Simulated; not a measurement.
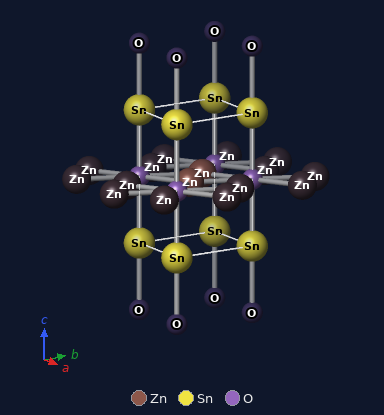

View slightly off an axis, drawn as a ball-and-stick model. The parallelepiped is the conventional unit cell. Atoms just outside the outline that bond to atoms inside are added, in fainter colours. Cell: a = 4.25 Å, b = 4.25 Å, c = 4.97 Å, α = 90.00°, β = 90.00°, γ = 120.00°.

The structure comes from a random cell made by a generator, so it need not be a real form of the compound. Earlier steps of the study, as a rule a relaxation of our own, may have changed the cell and positions, so they can lie some per cent off the listed ones. The program was used for an electronic-structure calculation on it.

Q: Explain the picture.

A: Chemical formula Zn2SnO. Space group: P6/mmm (No. 191). Lattice: primitive hexagonal. Cell content 2 Zn, 1 Sn, 1 O; Z = 1. The Sn atoms are each bonded to two O in a linear arrangement at about 2.5 Å. About every O there are six Zn and two Sn (about 2.5 Å to Zn, 2.5 Å to Sn). Some metal-metal contacts may not be counted. The bonds build a three-dimensional framework.

Method used: DFT PBE, scalar-relativistic, plane waves, PAW. It ran with an energy cutoff of 420 eV, the zone sampled with 12×12×10 points, Gaussian smearing of 0.1 eV, no spin polarisation.

Q: What does the calculation say: metal or gapped?

A: No gap: in this calculation bands cross the Fermi level.

Q: What does a Bader analysis give?

A: Zn +0.34 e; Sn +0.45 e; O -1.13 e.

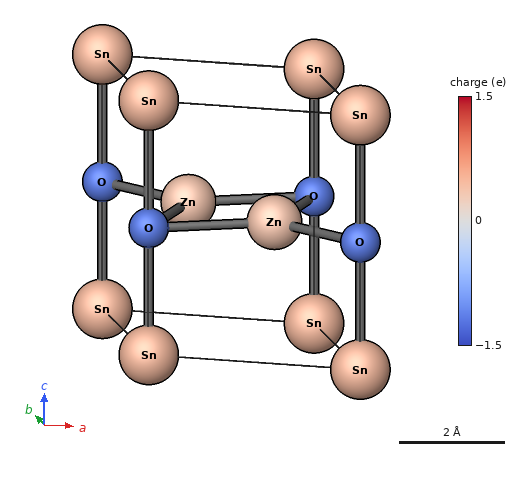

The atoms coloured by those charges. The run's cell of 4 atoms is drawn.

Q: Are forces and stress small enough to call this relaxed?

A: Yes. All forces vanish to within 0.01 eV/Å. The pressure is 0.0 GPa, close to zero.

Run time: the PBE single point behind this (4 atoms in its input) took 2.8 min of wall time on one thread of Intel Xeon at 2.5 GHz (Skylake/Cascade Lake), with a peak memory of 0.6 GiB. Command: `dft run input.yaml --threads 1 --pin off --max-ram 2560MiB --backend cpu --events-out ev --progress --plain --runs-dir out`. The host was shared, so the time is rough. The program was a development build.
